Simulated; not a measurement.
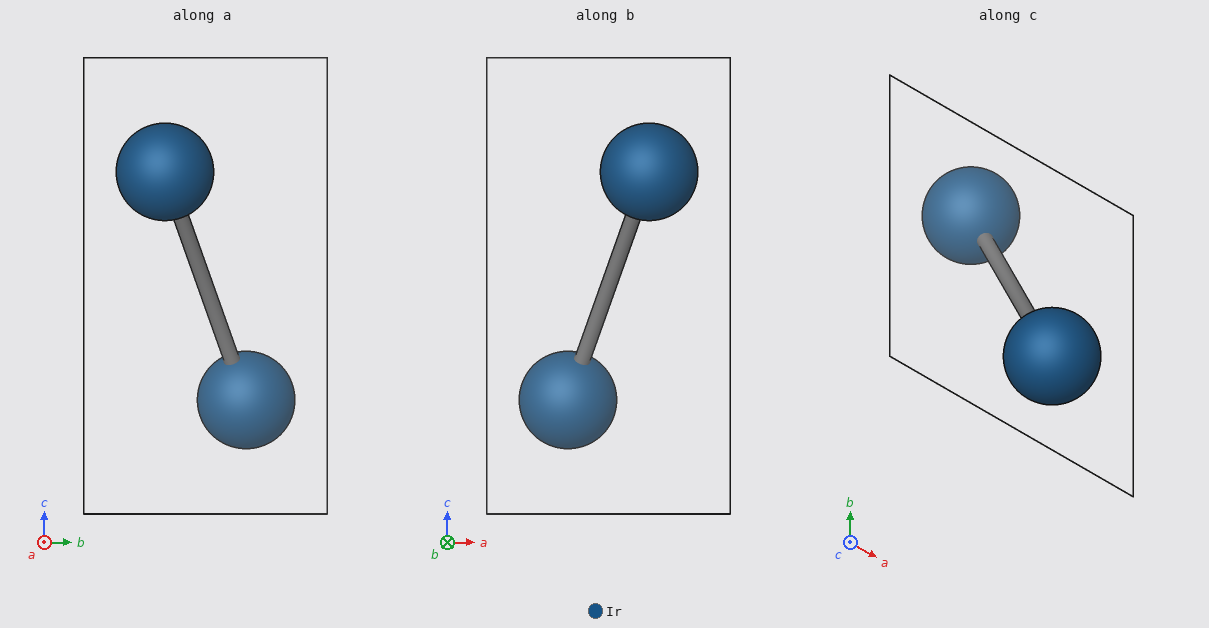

We look at a ball-and-stick model of the crystal along the a axis, along the b axis and along the c axis. The edges of the conventional unit cell are marked.

Lattice parameters: a = 2.8342 Å, b = 2.8342 Å, c = 4.5981 Å, α = 90.000°, β = 90.000°, γ = 120.000°.

> Put the structure into a CIF in P1 with every atom of the cell.

```cif
data_structure
_symmetry_space_group_name_H-M 'P 1'
_symmetry_Int_Tables_number 1
_cell_length_a 2.8342
_cell_length_b 2.8342
_cell_length_c 4.5981
_cell_angle_alpha 90.000
_cell_angle_beta 90.000
_cell_angle_gamma 120.000
_cell_volume 31.99
loop_
_atom_site_label
_atom_site_type_symbol
_atom_site_fract_x
_atom_site_fract_y
_atom_site_fract_z
_atom_site_occupancy
Ir1 Ir 0.3333 0.6667 0.2500 1
Ir2 Ir 0.6667 0.3333 0.7500 1
```

The structure was taken from a structure type filled with this element by a generator (whether the element takes this form wasn't checked). Earlier steps of the study may have refined or changed the cell and positions. A calculation with the program used it as input.

At this level of theory the cell isn't at rest (stretched, at -32 GPa), so its distances can differ from those at equilibrium, the more so the softer the solid.

Cost: the r2SCAN equation of state behind this (2 atoms in its input) needed 13 s of wall time on one thread of Intel Xeon Platinum 8259CL (Skylake/Cascade Lake). Command: `dft run input.yaml --threads 1 --pin off --max-ram 3584MiB --backend cpu --events-out ev --progress --plain --runs-dir out`. The host was shared with other jobs. The program was a development build.
